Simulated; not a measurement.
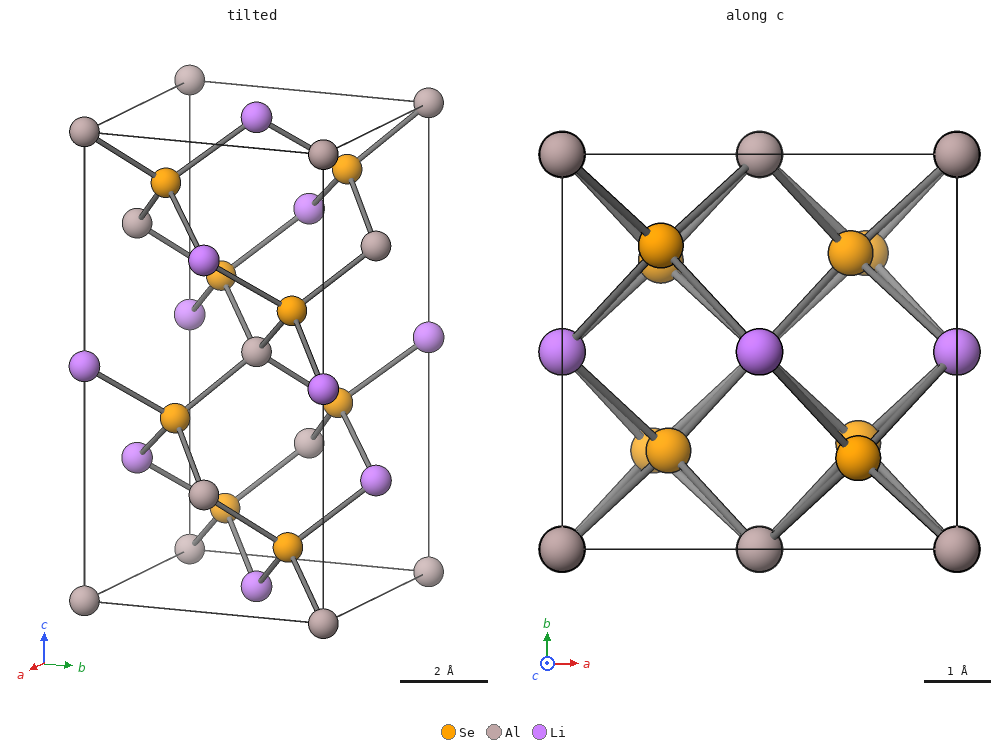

Ball-and-stick drawing of the structure, looking slightly off an axis and along the c axis. The frame is the conventional unit cell; atoms at its boundary are shown with their periodic copies. Cell: a = 6.03 Å, b = 6.03 Å, c = 11.09 Å, α = 90.00°, β = 90.00°, γ = 90.00°.

The picture shows a generated cell, made by putting these elements into a known structure type (the compound may or may not exist in this form); the geometry isn't optimised. It was run through an electronic-structure code as a DFT input.

> Explain the picture.

The structure is one of LiAlSe$_{2}$. The atoms follow space group I-42d (No. 122); the Bravais lattice is body-centred tetragonal. The structure is of the kind named chalcopyrite. The cell comprises 4 formula units: 4 Li, 4 Al, 8 Se. The coordination shell of Se holds two Al and two Li in a tetrahedral arrangement (about 2.5 Å to Al, 2.6 Å to Li). The neighbours of Al are four Se in a tetrahedral arrangement at about 2.5 Å. The neighbours of Li are four Se in a distorted tetrahedral arrangement at about 2.6 Å. The bonds build a three-dimensional framework.

The calculation used DFT, PAW plane waves, r2SCAN, with a cutoff energy of 500 eV, k-points about 0.24 Å⁻¹ apart, cold smearing of 0.14 eV, no spin polarisation.

> Does it come out as a metal, or with a gap?

An insulator at this level, with a gap of 3.20 eV on the k-mesh.

> List the Bader charges.

Li +0.89 e; Al +2.18 e; Se -1.53 e.

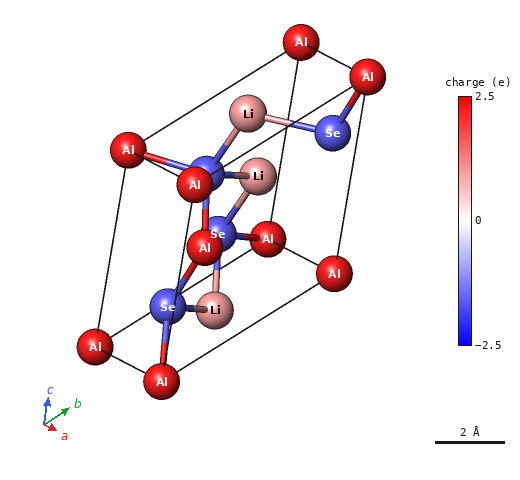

The atoms coloured by those charges. The run's cell of 8 atoms is drawn, so axes and origin can differ from the first picture.

> Are forces and stress small enough to call this relaxed?

No. The largest force is 0.57 eV/Å, on Se. The pressure is -4.1 GPa, so the cell would contract.

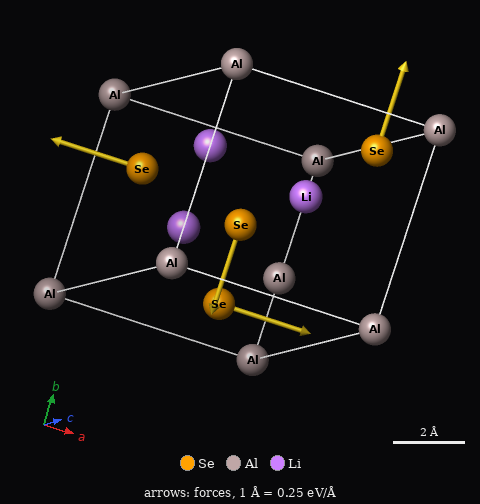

The forces as arrows. The run's cell of 8 atoms is drawn, so axes and origin can differ from the first picture.

Time and hardware: the run behind this (8 atoms in its input) took 2.1 min (wall time) on one thread (processor not recorded). The program was a development build.
